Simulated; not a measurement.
```xyz
4
Lattice="2.5082 0.0000 0.0000 -1.2541 2.1721 0.0000 0.0000 0.0000 17.5000" Properties=species:S:1:pos:R:3 pbc="T T T"
B     0.0000    1.4481    4.4999
N     1.2541    0.7240    4.4999
B     1.8811    0.3620    8.2799
N     0.6270    1.0861    8.2799
```

A point of a scan over the structure, not its minimum; PAW files of the earlier set (soft_1).

The calculation used an electronic-structure code, DFT PBE+D3(BJ), scalar-relativistic, plane waves, PAW.

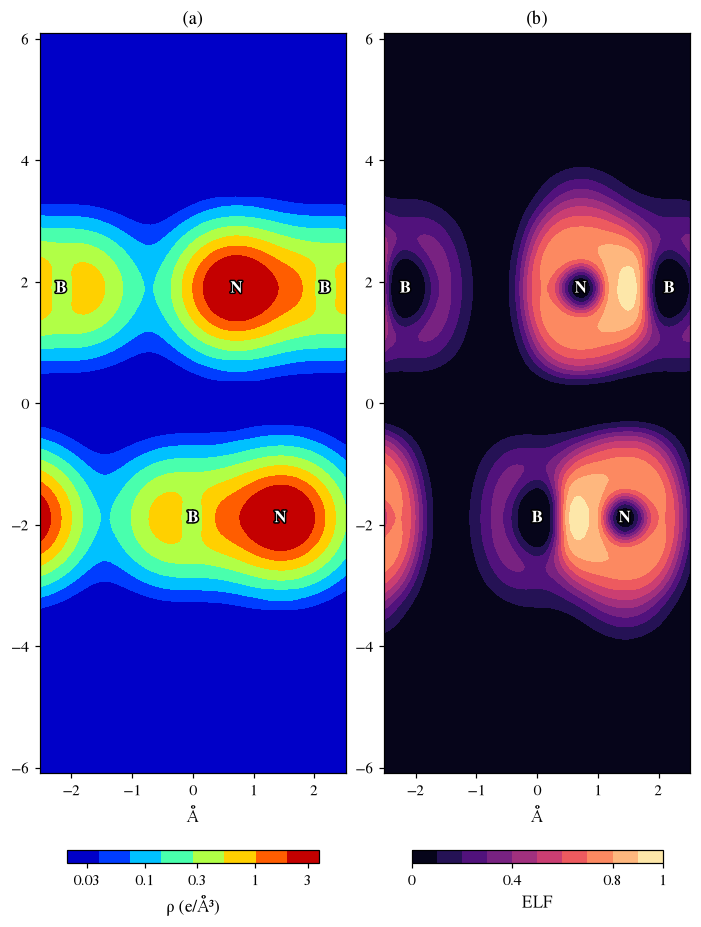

BN (slab). (a) valence pseudo-density; (b) ELF on the (110) plane of the calculation cell, a cut from vacuum to vacuum.

> What does the map show?

- The plane passes through B and N nuclei.
- B–N (1.45 Å): the density is about 1.8 e/Å³ at the midpoint; the ELF peaks at about 0.95 between the atoms (a shared but strongly polarised pair).
- The density dies away to nearly zero in the vacuum.

Run time: the PBE+D3(BJ) single point behind this (4 atoms in its input) needed 8.7 s (wall time) on one thread of Arm Neoverse V1, with a peak memory of 0.34 GiB. The host was shared, so the time is rough. The program was a development build.
